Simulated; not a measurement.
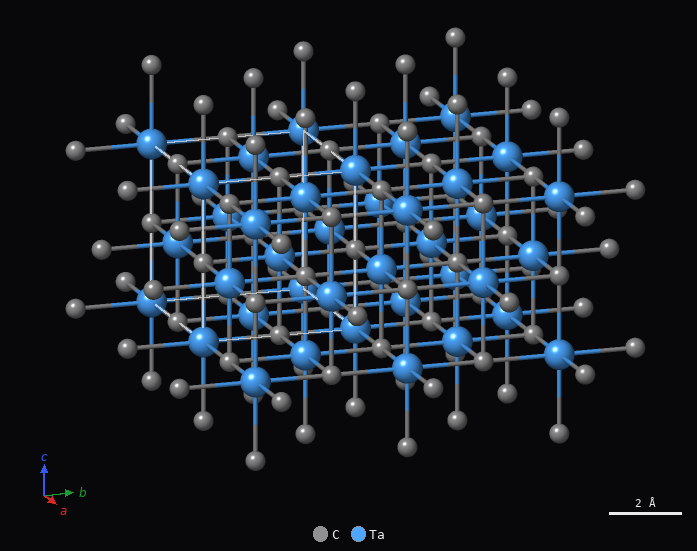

Crystal structure, ball-and-stick style, seen slightly off an axis. Shown are 2×2×1 repeats of the drawn cell (a repeat of the simulation cell), one of them outlined in solid lines. Some neighbours outside the box are added. Cell: a = 4.490 Å, b = 4.490 Å, c = 4.580 Å, α = 90.00°, β = 90.00°, γ = 90.00°.

Characterise what is shown.

The solid is TaC. Strictly the space group is I4/mmm (No. 139, within 0.01 Å). It is a distorted form of a face-centred cubic structure, space group Fm-3m (No. 225) within 0.25 Å: rock salt (NaCl type). It has 8 atoms to the cell (4 Ta, 4 C). Around each C lie six Ta in an octahedral arrangement at about 2.2 Å. Ta is linked to six C in an octahedral arrangement at about 2.2 Å. Not all metal-metal contacts are counted. The bonds build a three-dimensional framework.

Origin of the cell: a structure as deposited in the Crystallography Open Database. The cell was then strained or its atoms displaced on purpose. The atoms were relaxed in a fixed cell with DFT, PBE, plane-wave PAW, scalar-relativistic, frozen cores.

At this level of theory the cell isn't at rest (stretched, at -9 GPa), so its distances can differ from those at equilibrium, the more so the softer the solid.

Time and hardware: the run behind this (2 atoms in its input) took 88 s of wall time on one thread of Intel Xeon at 2.5 GHz (Skylake/Cascade Lake), with a peak memory of 0.61 GiB. The command was `dft run input.yaml --threads 1 --pin off --max-ram 3072MiB --backend cpu --events-out ev --progress --plain --runs-dir out`. The host was shared with other jobs. The program was a development build.
